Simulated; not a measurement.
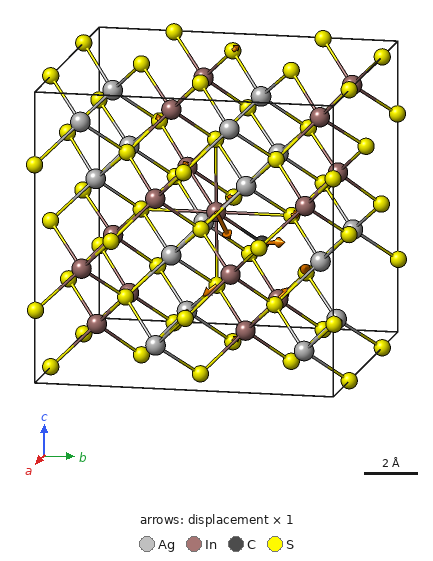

This is a relaxation of a defect cell of composition Ag₁₆In₁₆CS₃₂. The starting structure is drawn; orange arrows show the displacements, at their true length.

The picture is a ball-and-stick view of the cell of the calculation (origin shifted), seen slightly off an axis.

Method: DFT, PBEsol, PAW, plane waves. (plane-wave cutoff 420 eV; k-point mesh 1 × 1 × 1; mesh shifted by (0.25, 0.25, 0.25); no spin polarisation; atoms relaxed in a fixed cell; force threshold 0.03 eV/Å; at most 80 steps)

**Describe the change and its energy.**

Over 24 geometry steps the energy falls by 4.708 eV per cell of the calculation. The largest force component goes from 2.7 to 0.021 eV/Å. The atom that moves furthest is an In atom (1.48 Å along [−2 1 −3]). Largest moves by element: In 1.48 Å, C 1.25 Å, S 1.20 Å, Ag 0.60 Å. The cell stays as it was. Near-neighbour distances that change, for instance: In–S 4.962 → 3.112 Å, C–S 2.466 → 3.780 Å, In–S 2.831 → 4.101 Å, Ag–In 4.053 → 2.831 Å. New bonds form: C–S (2.45 → 1.73 Å), C–S (2.47 → 1.66 Å). Bonds break: Ag–In (2.51 → 3.48 Å), In–In (2.45 → 3.56 Å), In–S (2.83 → 4.10 Å). Among the angles between lasting bonds that change: S–In–S 89.2° → 129.9°, S–Ag–S 111.6° → 85.0°, S–Ag–S 111.2° → 135.8°. Cost: 42 s on 1 × NVIDIA GB300 Max-Q with 8 threads of Arm Neoverse-V2, peak memory 2.2 GiB.
